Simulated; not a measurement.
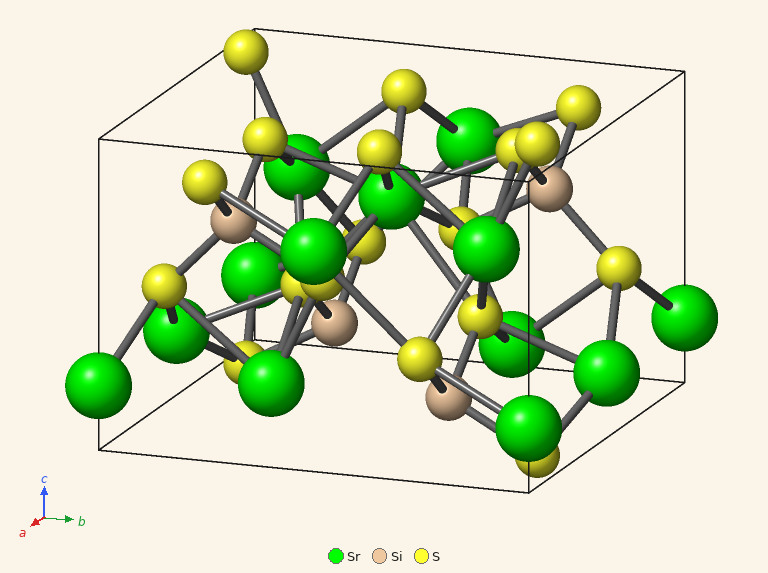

The crystal in a ball-and-stick representation, seen slightly off an axis. The parallelepiped is the conventional unit cell. Cell: a = 9.67 Å, b = 9.99 Å, c = 7.02 Å, α = 90.00°, β = 90.00°, γ = 90.00°.

Shown is a generated cell, made by putting these elements into a known structure type (the compound may or may not exist in this form), as it stood before any relaxation. The program was used for an electronic-structure calculation on it.

Q: What structure is drawn here?

A: Its composition is Sr2SiS4. The symmetry is that of Ama2 (No. 40), on a base-centred orthorhombic lattice. Cell content 8 Sr, 4 Si, 16 S; Z = 4. The neighbours of Si are four S in a distorted tetrahedral arrangement at about 2.3 Å. Sr takes two kinds of site: 4a with eight S at about 2.8 to 3.3 Å; 4b with seven S at about 2.8 to 3.3 Å. S takes three kinds of site: 8c with four Sr and one Si (about 2.9 to 3.3 Å to Sr, 2.3 Å to Si); 4b with four Sr and one Si in a distorted trigonal bipyramidal arrangement (about 3.0 to 3.2 Å to Sr, 2.3 Å to Si); 4b with three Sr and one Si (about 2.8 Å to Sr, 2.3 Å to Si). With all bonds counted the structure is a three-dimensional framework. Leaving out the bonds to Sr, what remains is separate SiS4 groups.

Computational set-up: DFT, PAW plane waves, PBE, an energy cutoff of 420 eV, k-points about 0.22 Å⁻¹ apart, Methfessel-Paxton smearing of 0.026 eV, no spin polarisation.

Q: Is it conducting or gapped at this level?

A: A semiconductor at this level, with a gap of 2.57 eV on the k-mesh.

Q: State the Bader charges by element.

A: Sr +1.49 e; Si +1.92 e; S -1.25 to -1.21 e.

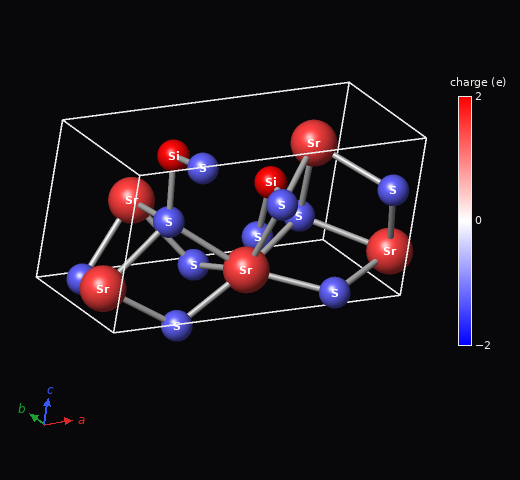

The atoms coloured by those charges. The run's cell of 14 atoms is drawn, so axes and origin can differ from the first picture.

Q: Are forces and stress small enough to call this relaxed?

A: No. The largest force is 2.05 eV/Å, on S. The pressure is -0.7 GPa, so the cell would contract.

The run behind this (14 atoms in its input) took 3.7 min (wall time) on one thread (processor not recorded). The program was a development build.
